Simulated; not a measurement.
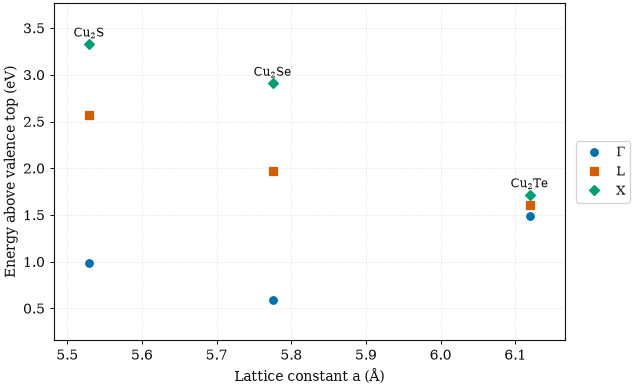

Lowest conduction level at each named k point, counted from the valence-band top at Γ, for three antifluorite-type crystals against the lattice constant, each in a cell relaxed with r2SCAN. All by the program with PBE0, without spin-orbit coupling, no moments; potentials: built-in PAW set.

How does the value at Γ change from S to Te?

Answer. Cu2S 0.99, Cu2Se 0.59 and Cu2Te 1.49 eV: it doesn't move in one direction down the group.

With the valence top at Γ, which of these have their lowest conduction level there too?

Answer. Cu2S, Cu2Se and Cu2Te (direct among these points).

| compound | a (Å) | k mesh | Γ (eV) | L (eV) | X (eV) |
| --- | --- | --- | --- | --- | --- |
| Cu2S | 5.529 | 6×6×6 | 0.99 | 2.57 | 3.33 |
| Cu2Se | 5.775 | 6×6×6 | 0.59 | 1.97 | 2.91 |
| Cu2Te | 6.119 | 6×6×6 | 1.49 | 1.60 | 1.71 |

The PAW data sets were made with another functional. The cell was built by a generator and needn't be a form met in nature. Spin-orbit coupling is left out, which matters for Te and Se. Cu2S and Cu2Se: the k mesh is thin for exact exchange.

Cost: 3 timed runs behind this (PBE0 single point; inputs of 3 atoms) took 44 to 94 s of wall time each, on 2 threads of Arm Neoverse V1 (where recorded). Some hosts were shared with other jobs. The program was a development build.
